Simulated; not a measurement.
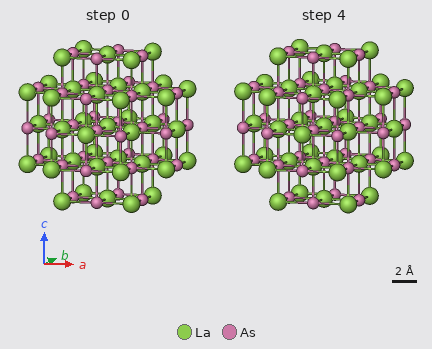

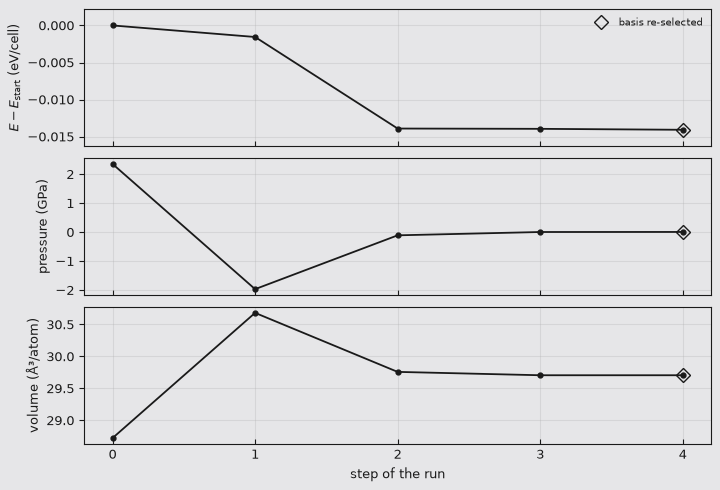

First and last geometry of a relaxation of a crystal of LaAs (a generated structure, set up in Fm-3m), with the history of the run. A ball-and-stick model of the conventional cell (4 times the calculation's cell), seen slightly off an axis. Lengths and directions refer to the drawn axes.

These are results of DFT PBE, scalar-relativistic, plane waves, PAW, not measurements. (plane-wave cutoff 420 eV; k-point mesh 12 × 12 × 12; occupations gaussian; smearing width 0.1 eV; no spin polarisation; cell and atoms relaxed; force threshold 0.005 eV/Å; at most 80 steps)

Read the history and describe the run.

It converged. Over 3 accepted moves (4 points after the start) the energy falls by 14.1 meV per cell of the calculation. All forces vanish by symmetry, so only the cell relaxes. The pressure goes from 2.35 to 0.01 GPa. At 1 point the geometry stayed and the basis and grid were re-selected for the new cell (energy shift of 0.1 meV per cell of the calculation at most each time). No atom moves by more than 0.005 Å relative to the cell. Cell: a = b = c 6.125 → 6.194 Å (+1.1 %). Volume +3.4 %. Among the contacts that change: As–La 3.062 → 3.097 Å. The space group stays Fm-3m (No. 225). The run took 11 s on 2 threads of Arm Neoverse V1, with other jobs on the host, peak memory 0.4 GiB.

```csv
step,"E − E(0), meV/atom","pressure, GPa","volume, Å³/atom",note
0,0.00,2.35,28.723,
1,-0.78,-1.97,30.682,
2,-6.95,-0.11,29.758,
3,-6.97,0.01,29.706,
4,-7.04,0.01,29.706,"same geometry, new basis"
```
